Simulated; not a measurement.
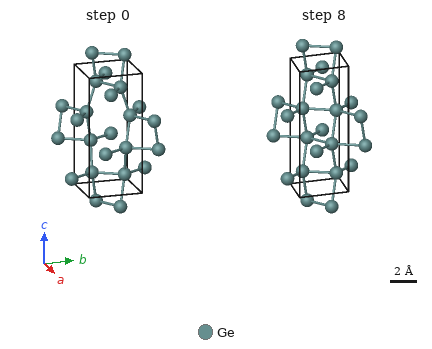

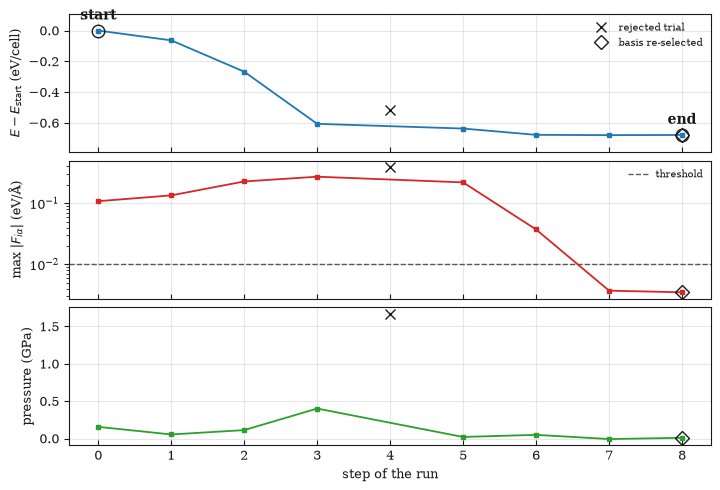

First and last geometry of a relaxation of crystalline Ge (a generated structure, set up in Ccce), with the history of the run. The picture is a ball-and-stick view of the cell of the calculation, seen slightly off an axis.

Computed with DFT PBE, scalar-relativistic, plane waves, PAW. Set-up: plane-wave cutoff 420 eV; k-point mesh 10 × 10 × 4; occupations gaussian; smearing width 0.1 eV; no spin polarisation; cell and atoms relaxed; force threshold 0.01 eV/Å; at most 80 steps.

Q: Did the run converge, and what did it change?

A: It converged. After 6 accepted moves (8 points after the start) the energy has fallen by 0.678 eV per cell of the calculation. Largest force component: 0.11 eV/Å at the start, 0.0035 eV/Å at the end. The pressure goes from 0.16 to 0.01 GPa. The line search rejected the trial step at point 4 of the run, counted from 0. The SCF was repeated once at an unchanged geometry on a basis and grid sized afresh for the cell, which shifted the energy by 1.1 meV per cell of the calculation at most. The largest moves relative to the cell, 0.21 Å, are those of Ge atoms. The drawn cell changes as follows: a = b 4.358 → 4.173 Å (−4.2 %), c 9.642 → 10.133 Å (+5.1 %), γ 93.5° → 104.3°; the volume changes by −6.5 %. Some distances before and after: Ge–Ge 3.534 → 2.674 Å, Ge–Ge 2.518 → 2.649 Å, Ge–Ge 2.544 → 2.649 Å, Ge–Ge 2.598 → 2.673 Å. New near contacts form: Ge–Ge (3.53 → 2.67 Å). Bond angles that change, for instance: Ge–Ge–Ge 96.4° → 85.2°, Ge–Ge–Ge 116.4° → 106.8°, Ge–Ge–Ge 103.5° → 107.0°. The space group (tolerance 0.01 Å) goes from Ccce (No. 68) to Fmmm (No. 69). The run took 12 min on 1 thread of Arm Neoverse V1, on a shared host, peak memory 0.98 GiB.
